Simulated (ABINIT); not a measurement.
**Run report: CuO, geometry relaxation (part 3 of 3)**

The same run, continued: CuO (2 atoms in the cell); Kohn-Sham DFT of a periodic cell, PBEsol, JTH PAW PBE v2.0, no spin polarisation (ABINIT 10.8.3); cutoff 707.5 eV, 8×8×8 k-mesh, fermi-dirac of 0.05 eV. The structure was built on a prototype by a generator; it need not be a known phase.

Geometry of the input (Å; fractional positions):
```
2.8363  0.0000  0.0000
-1.4182  2.4563  0.0000
0.0000  0.0000  2.7681
Cu 0.0000  0.0000  0.0000
O  0.6667  0.3333  0.5000
```

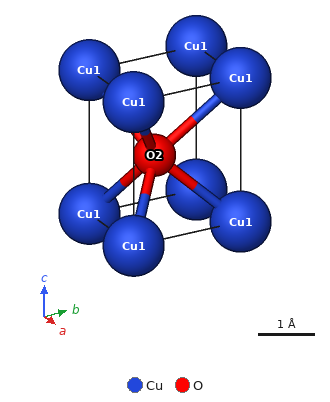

Figure 1. The geometry at step 3 of the log (ball-and-stick view of the cell of the calculation, seen slightly off an axis; atoms are numbered from 1 in the order of the input).

### What the program printed, continued
```
--- !ResultsGS
iteration_state: {dtset: 1, itime: 5, icycle: 1, }
comment   : Summary of ground state results
lattice_vectors:
- [  5.3535319,   0.0000000,   0.0000000, ]
- [ -2.6767659,   4.6362946,   0.0000000, ]
- [  0.0000000,   0.0000000,   5.0136896, ]
lattice_lengths: [   5.35353,    5.35353,    5.01369, ]
lattice_angles: [ 90.000,  90.000, 120.000, ] # degrees, (23, 13, 12)
lattice_volume:   1.2444254E+02
convergence: {deltae: -2.842E-14, res2:  4.726E-11, residm:  7.018E-05, diffor: null, }
etotal    :  -2.13890006E+02
entropy   :   0.00000000E+00
fermie    :   2.28465753E-01
cartesian_stress_tensor: # hartree/bohr^3
- [ -1.96923617E-06,  -1.35059028E-10,   0.00000000E+00, ]
- [ -1.35059028E-10,  -1.96931590E-06,   0.00000000E+00, ]
- [  0.00000000E+00,   0.00000000E+00,   5.77395401E-07, ]
pressure_GPa:   3.2963E-02
xred      :
- [  3.5465E-26,   9.9158E-26,   0.0000E+00, Cu]
- [  6.6667E-01,   3.3333E-01,   5.0000E-01,  O]
cartesian_forces: # hartree/bohr
- [ -0.00000000E+00,  -5.94713869E-26,  -0.00000000E+00, ]
- [ -0.00000000E+00,   5.94713869E-26,  -0.00000000E+00, ]
force_length_stats: {min:   5.94713869E-26, max:   5.94713869E-26, mean:   5.94713869E-26, }
...

 Integrated electronic density in atomic spheres:
 ------------------------------------------------
 Atom  Sphere_radius  Integrated_density
    1        2.00090         17.27331080
    2        1.41465          4.46840115

---OUTPUT-----------------------------------------------------------------------

 Cartesian coordinates (xcart) [bohr]
 -7.55620745322882E-26  4.59725118495496E-25  0.00000000000000E+00
  2.67676594609033E+00  1.54543153866016E+00  2.50684480695113E+00
 Reduced coordinates (xred)
  3.54645025658921E-26  9.91578742452872E-26  0.00000000000000E+00
  6.66666666666667E-01  3.33333333333333E-01  5.00000000000000E-01
 Cartesian forces (fcart) [Ha/bohr]; max,rms= 5.94714E-26 3.43358E-26 (free atoms)
 -0.00000000000000E+00 -5.94713868917275E-26 -0.00000000000000E+00
 -0.00000000000000E+00  5.94713868917275E-26 -0.00000000000000E+00
 Gradient of E wrt nuclear positions in reduced coordinates (gred)
  0.00000000000000E+00  2.75726870851009E-25  0.00000000000000E+00
  0.00000000000000E+00 -2.75726870851009E-25 -0.00000000000000E+00
 Scale of Primitive Cell (acell) [bohr]
  5.35353188599479E+00  5.35353188372742E+00  5.01368961390226E+00
 Real space primitive translations (rprimd) [bohr]
  5.35353188599479E+00  0.00000000000000E+00  0.00000000000000E+00
 -2.67676593371858E+00  4.63629461598049E+00  0.00000000000000E+00
  0.00000000000000E+00  0.00000000000000E+00  5.01368961390226E+00
 Unitary Cell Volume (ucvol) [Bohr^3]=  1.24442539058434E+02
 Angles (23,13,12)= [degrees]
  9.00000000000000E+01  9.00000000000000E+01  1.19999999899342E+02
 Lengths [Bohr]
  5.35353188599479E+00  5.35353188372742E+00  5.01368961390226E+00
 Stress tensor in cartesian coordinates (strten) [Ha/bohr^3]
 -1.96923616659073E-06 -1.35059028172753E-10  0.00000000000000E+00
 -1.35059028172753E-10 -1.96931590194793E-06  0.00000000000000E+00
  0.00000000000000E+00  0.00000000000000E+00  5.77395400741532E-07
 Total energy (etotal) [Ha]= -2.13890005908537E+02

 Difference of energy with previous step (new-old):
           Absolute (Ha)=-4.28073E-05
           Relative     =-2.00137E-07

--- Iteration: ( 6/50) Internal Cycle: (1/1)
--------------------------------------------------------------------------------

---SELF-CONSISTENT-FIELD CONVERGENCE--------------------------------------------

--- !BeginCycle
iteration_state: {dtset: 1, itime: 6, icycle: 1, }
solver: {iscf: 17, nstep: 80, nline: 4, wfoptalg: 10, }
tolerances: {tolvrs: 1.00E-10, }
...

     iter   Etot(hartree)      deltaE(h)  residm     nres2
 ETOT  1  -213.89000878274    -2.139E+02 3.513E-01 2.643E-03
 ETOT  2  -213.89001636307    -7.580E-06 6.903E-04 8.199E-03
 ETOT  3  -213.89000574552     1.062E-05 8.305E-05 1.443E-04
 ETOT  4  -213.89000594426    -1.987E-07 2.640E-05 4.343E-05
 ETOT  5  -213.89000597234    -2.809E-08 5.253E-05 1.282E-05
 ETOT  6  -213.89000596276     9.583E-09 1.837E-05 2.042E-06
 ETOT  7  -213.89000596252     2.355E-10 3.647E-05 4.070E-07
 ETOT  8  -213.89000596227     2.539E-10 1.268E-05 3.419E-08
 ETOT  9  -213.89000596224     2.672E-11 2.511E-05 1.706E-09
 ETOT 10  -213.89000596224     4.832E-13 8.683E-06 4.195E-10
 ETOT 11  -213.89000596224     4.263E-13 1.716E-05 5.100E-11

 At SCF step   11       nres2   =  5.10E-11 < tolvrs=  1.00E-10 =>converged.

 Cartesian components of stress tensor (hartree/bohr^3)
  sigma(1 1)= -4.40930475E-09  sigma(3 2)=  0.00000000E+00
  sigma(2 2)= -4.48900614E-09  sigma(3 1)=  0.00000000E+00
  sigma(3 3)= -2.37637400E-08  sigma(2 1)= -1.35001516E-10

--- !ResultsGS
iteration_state: {dtset: 1, itime: 6, icycle: 1, }
comment   : Summary of ground state results
lattice_vectors:
- [  5.3545832,   0.0000000,   0.0000000, ]
- [ -2.6772916,   4.6372051,   0.0000000, ]
- [  0.0000000,   0.0000000,   5.0128611, ]
lattice_lengths: [   5.35458,    5.35458,    5.01286, ]
lattice_angles: [ 90.000,  90.000, 120.000, ] # degrees, (23, 13, 12)
lattice_volume:   1.2447085E+02
convergence: {deltae:  4.263E-13, res2:  5.100E-11, residm:  1.716E-05, diffor: null, }
etotal    :  -2.13890006E+02
entropy   :   0.00000000E+00
fermie    :   2.28359401E-01
cartesian_stress_tensor: # hartree/bohr^3
- [ -4.40930475E-09,  -1.35001516E-10,   0.00000000E+00, ]
- [ -1.35001516E-10,  -4.48900614E-09,   0.00000000E+00, ]
- [  0.00000000E+00,   0.00000000E+00,  -2.37637400E-08, ]
pressure_GPa:   3.2032E-04
xred      :
- [  2.9198E-26,   8.7507E-26,   0.0000E+00, Cu]
- [  6.6667E-01,   3.3333E-01,   5.0000E-01,  O]
cartesian_forces: # hartree/bohr
- [ -0.00000000E+00,   5.94597104E-26,  -0.00000000E+00, ]
- [ -0.00000000E+00,  -5.94597104E-26,  -0.00000000E+00, ]
force_length_stats: {min:   5.94597104E-26, max:   5.94597104E-26, mean:   5.94597104E-26, }
...

 Integrated electronic density in atomic spheres:
 ------------------------------------------------
 Atom  Sphere_radius  Integrated_density
    1        2.00090         17.27353918
    2        1.41465          4.46868944

---OUTPUT-----------------------------------------------------------------------

 Cartesian coordinates (xcart) [bohr]
 -7.79394437941701E-26  4.05786962385973E-25  0.00000000000000E+00
  2.67729160150670E+00  1.54573502595613E+00  2.50643054537074E+00
 Reduced coordinates (xred)
  2.91977473270284E-26  8.75067967821047E-26  0.00000000000000E+00
  6.66666666666667E-01  3.33333333333333E-01  5.00000000000000E-01
 Cartesian forces (fcart) [Ha/bohr]; max,rms= 5.94597E-26 3.43291E-26 (free atoms)
 -0.00000000000000E+00  5.94597103688487E-26 -0.00000000000000E+00
 -0.00000000000000E+00 -5.94597103688487E-26 -0.00000000000000E+00
 Gradient of E wrt nuclear positions in reduced coordinates (gred)
  0.00000000000000E+00 -2.75726870851009E-25 -0.00000000000000E+00
  0.00000000000000E+00  2.75726870851009E-25  0.00000000000000E+00
 Scale of Primitive Cell (acell) [bohr]
  5.35458319682630E+00  5.35458319455848E+00  5.01286109074149E+00
 Real space primitive translations (rprimd) [bohr]
  5.35458319682630E+00  0.00000000000000E+00  0.00000000000000E+00
 -2.67729158913251E+00  4.63720507786839E+00  0.00000000000000E+00
  0.00000000000000E+00  0.00000000000000E+00  5.01286109074149E+00
 Unitary Cell Volume (ucvol) [Bohr^3]=  1.24470846697415E+02
 Angles (23,13,12)= [degrees]
  9.00000000000000E+01  9.00000000000000E+01  1.19999999899342E+02
 Lengths [Bohr]
  5.35458319682630E+00  5.35458319455848E+00  5.01286109074149E+00
 Stress tensor in cartesian coordinates (strten) [Ha/bohr^3]
 -4.40930475464896E-09 -1.35001516285474E-10  0.00000000000000E+00
 -1.35001516285474E-10 -4.48900613903014E-09  0.00000000000000E+00
  0.00000000000000E+00  0.00000000000000E+00 -2.37637400313240E-08
 Total energy (etotal) [Ha]= -2.13890005962242E+02

 Difference of energy with previous step (new-old):
           Absolute (Ha)=-5.37042E-08
           Relative     =-2.51083E-10

 At Broyd/MD step   6, gradients are converged :
  max grad (force/stress) = 2.3764E-06 < tolmxf= 2.0000E-05 ha/bohr (free atoms)

================================================================================

 ----iterations are completed or convergence reached----

 Mean square residual over all n,k,spin=   20.206E-09; max=  17.163E-06
 reduced coordinates (array xred) for    2 atoms
       0.000000000000      0.000000000000      0.000000000000
       0.666666666667      0.333333333333      0.500000000000
 rms dE/dt=  2.2513E-25; max dE/dt=  0.0000E+00; dE/dt below (all hartree)
    1       0.000000000000     -0.000000000000      0.000000000000
    2       0.000000000000      0.000000000000      0.000000000000

 cartesian coordinates (angstrom) at end:
    1     -0.00000000000000     0.00000000000000     0.00000000000000
    2      1.41676170149819     0.81796774927562     1.32634592442157

 cartesian forces (hartree/bohr) at end:
    1     -0.00000000000000     0.00000000000000    -0.00000000000000
    2     -0.00000000000000    -0.00000000000000    -0.00000000000000
 frms,max,avg= 3.4329080E-26 5.9459710E-26   0.000E+00  0.000E+00  0.000E+00 h/b

 cartesian forces (eV/Angstrom) at end:
    1     -0.00000000000000     0.00000000000000    -0.00000000000000
    2     -0.00000000000000    -0.00000000000000    -0.00000000000000
 frms,max,avg= 1.7652723E-24 3.0575412E-24   0.000E+00  0.000E+00  0.000E+00 e/A
 length scales=  5.354583196826  5.354583194558  5.012861090741 bohr
              =  2.833523399722  2.833523398522  2.652691848843 angstroms
 Fermi (or HOMO) energy (hartree) =   0.22836   Average Vxc (hartree)=  -0.45247
 Eigenvalues (hartree) for nkpt=  50  k points:
 kpt#   1, nband= 17, wtk=  0.00195, kpt=  0.0000  0.0000  0.0000 (reduced coord)
  -3.88291   -2.32767   -2.31881   -2.31881   -0.49420    0.08055    0.08055    0.10280
   0.13566    0.16171    0.16171    0.22356    0.22356    0.27162    0.79818    0.81953
   0.81953
      occupation numbers for kpt#   1
   2.00000    2.00000    2.00000    2.00000    2.00000    2.00000    2.00000    2.00000
   2.00000    2.00000    2.00000    1.86318    1.86318    0.00000    0.00000    0.00000
   0.00000
 prteigrs : prtvol=0 or 1, do not print more k-points.

--- !EnergyTerms
iteration_state     : {dtset: 1, itime: 6, icycle: 1, }
comment             : Components of total free energy in Hartree
kinetic             :  1.84279274307097E+01
hartree             :  4.82375861101237E+01
xc                  : -5.59063082527777E+00
Ewald energy        : -1.29732511319774E+02
psp_core            :  8.39623827339587E+00
local_psp           : -1.22689449886557E+02
PAW spherical_terms : -3.09385426148404E+01
internal            : -2.13889382832220E+02
'-kT*entropy'       : -6.23507779592441E-04
total_energy        : -2.13890006339999E+02
total_energy_eV     : -5.82024357667305E+03
...

--- !EnergyTermsDC
iteration_state     : {dtset: 1, itime: 6, icycle: 1, }
comment             : '"Double-counting" decomposition of free energy'
band_energy         : -2.08052664133927E+01
Ewald energy        : -1.29732511319774E+02
psp_core            :  8.39623827339587E+00
xc_dc               : -4.65508385310328E+01
PAW spherical_terms : -2.51970044636584E+01
internal            : -2.13889382454462E+02
'-kT*entropy'       : -6.23507779592441E-04
total_energy_dc     : -2.13890005962241E+02
total_energy_dc_eV  : -5.82024356639373E+03
...

--- !EnergyTermsWithPAWCore
iteration_state     : {dtset: 1, itime: 6, icycle: 1, }
comment             : 'Components of total free energy, including PAW core contributions'
Total energy        : -1.72861006910534E+03
Total energy DC     : -1.72861006872758E+03
Total energy (eV)   : -4.70378762591174E+04
Total energy DC (eV): -4.70378762488381E+04
...

 Cartesian components of stress tensor (hartree/bohr^3)
  sigma(1 1)= -4.40930475E-09  sigma(3 2)=  0.00000000E+00
  sigma(2 2)= -4.48900614E-09  sigma(3 1)=  0.00000000E+00
  sigma(3 3)= -2.37637400E-08  sigma(2 1)= -1.35001516E-10

-Cartesian components of stress tensor (GPa)         [Pressure=  3.2032E-04 GPa]
- sigma(1 1)= -1.29726225E-04  sigma(3 2)=  0.00000000E+00
- sigma(2 2)= -1.32071120E-04  sigma(3 1)=  0.00000000E+00
- sigma(3 3)= -6.99153370E-04  sigma(2 1)= -3.97188174E-06

== END DATASET(S) ==============================================================
================================================================================

 -outvars: echo values of variables after computation  --------
            acell      5.3545831968E+00  5.3545831946E+00  5.0128610907E+00 Bohr
           etotal     -2.1389000596E+02
            fcart     -0.0000000000E+00  5.9459710369E-26 -0.0000000000E+00
                      -0.0000000000E+00 -5.9459710369E-26 -0.0000000000E+00
            rprim      1.0000000000E+00  0.0000000000E+00  0.0000000000E+00
                      -4.9999999848E-01  8.6602540466E-01  0.0000000000E+00
                       0.0000000000E+00  0.0000000000E+00  1.0000000000E+00
           strten     -4.4093047546E-09 -4.4890061390E-09 -2.3763740031E-08
                       0.0000000000E+00  0.0000000000E+00 -1.3500151629E-10
           xangst     -4.1243777458E-26  2.1473321283E-25  0.0000000000E+00
                       1.4167617015E+00  8.1796774928E-01  1.3263459244E+00
             xred      2.9197747327E-26  8.7506796782E-26  0.0000000000E+00
                       6.6666666667E-01  3.3333333333E-01  5.0000000000E-01
 Calculation completed.
```

### Trajectory as extended XYZ (Å, eV, eV/Å), 6 frames, from step=0 to step=5
```
2
Lattice="2.8363 0.0000 0.0000 -1.4182 2.4563 0.0000 0.0000 0.0000 2.7681" Properties=species:S:1:pos:R:3:forces:R:3 step=0 energy=-5820.19933
Cu    0.0000    0.0000    0.0000    0.0000   0.0000   0.0000
O     1.4182    0.8188    1.3841    0.0000   0.0000   0.0000
2
Lattice="2.8212 0.0000 0.0000 -1.4106 2.4432 0.0000 0.0000 0.0000 2.7210" Properties=species:S:1:pos:R:3:forces:R:3 step=1 energy=-5820.23038
Cu    0.0000    0.0000    0.0000    0.0000   0.0000   0.0000
O     1.4106    0.8144    1.3605    0.0000   0.0000   0.0000
2
Lattice="2.8122 0.0000 0.0000 -1.4061 2.4355 0.0000 0.0000 0.0000 2.6679" Properties=species:S:1:pos:R:3:forces:R:3 step=2 energy=-5820.24143
Cu    0.0000    0.0000    0.0000    0.0000   0.0000   0.0000
O     1.4061    0.8118    1.3340    0.0000   0.0000   0.0000
2
Lattice="2.8179 0.0000 0.0000 -1.4090 2.4404 0.0000 0.0000 0.0000 2.6654" Properties=species:S:1:pos:R:3:forces:R:3 step=3 energy=-5820.24240
Cu    0.0000    0.0000    0.0000    0.0000   0.0000   0.0000
O     1.4090    0.8135    1.3327    0.0000   0.0000   0.0000
2
Lattice="2.8330 0.0000 0.0000 -1.4165 2.4534 0.0000 0.0000 0.0000 2.6531" Properties=species:S:1:pos:R:3:forces:R:3 step=4 energy=-5820.24356
Cu    0.0000    0.0000    0.0000    0.0000   0.0000   0.0000
O     1.4165    0.8178    1.3266    0.0000   0.0000   0.0000
2
Lattice="2.8335 0.0000 0.0000 -1.4168 2.4539 0.0000 0.0000 0.0000 2.6527" Properties=species:S:1:pos:R:3:forces:R:3 step=5 energy=-5820.24357
Cu    0.0000    0.0000    0.0000    0.0000   0.0000   0.0000
O     1.4168    0.8180    1.3263    0.0000   0.0000   0.0000
```

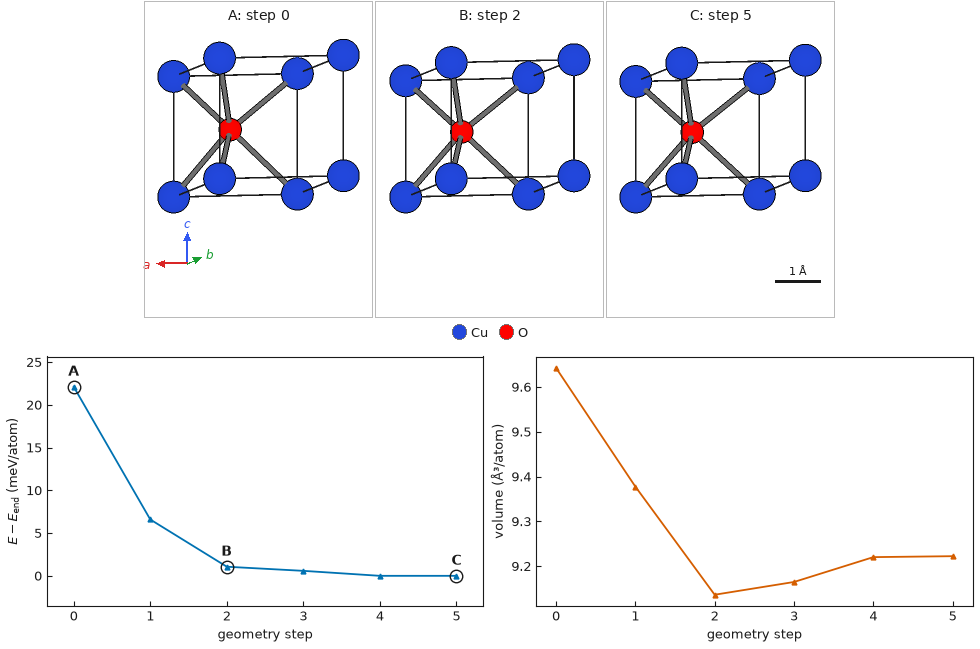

Figure 2. Frames of the relaxation (ball-and-stick view of the cell of the calculation, seen at an oblique angle) above the curves, on which the letters mark them (steps are counted from 0).

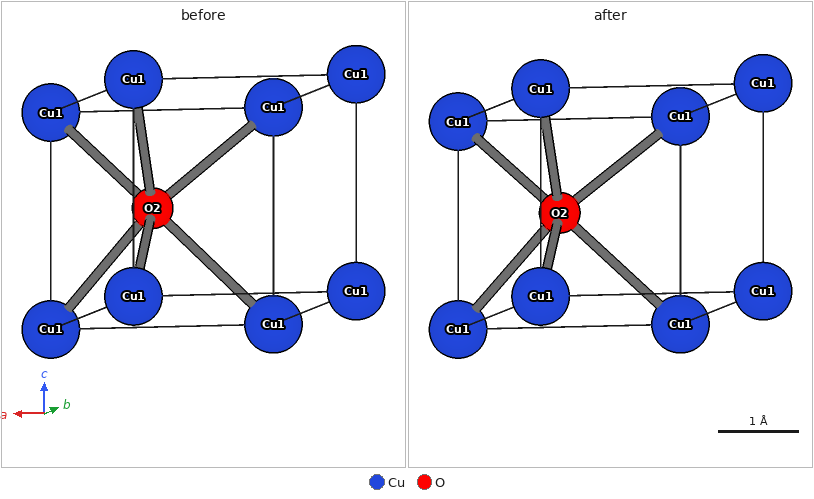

Figure 3. Before (left) and after (right) the relaxation, at one scale (ball-and-stick view of the cell of the calculation, seen at an oblique angle). After 5 geometry steps the energy has fallen by 22.1 meV per atom. All forces vanish by symmetry, so only the cell relaxes. The atoms keep their places relative to the cell (all moves are under 0.005 Å). The volume changes by −4.4 %, with a = b 2.836 → 2.834 Å (−0.1 %), c 2.768 → 2.653 Å (−4.2 %). Among the contacts that change: Cu1–O2 2.144 → 2.106 Å. Among the angles that change: Cu1–O2–Cu1 80.4° → 78.1°, O2–Cu1–O2 80.4° → 78.1°. The space group stays P-6m2 (No. 187). (Atoms are counted from 1 in the order of the input.)

Launch command: `abinit run.abi > log 2>&1`.
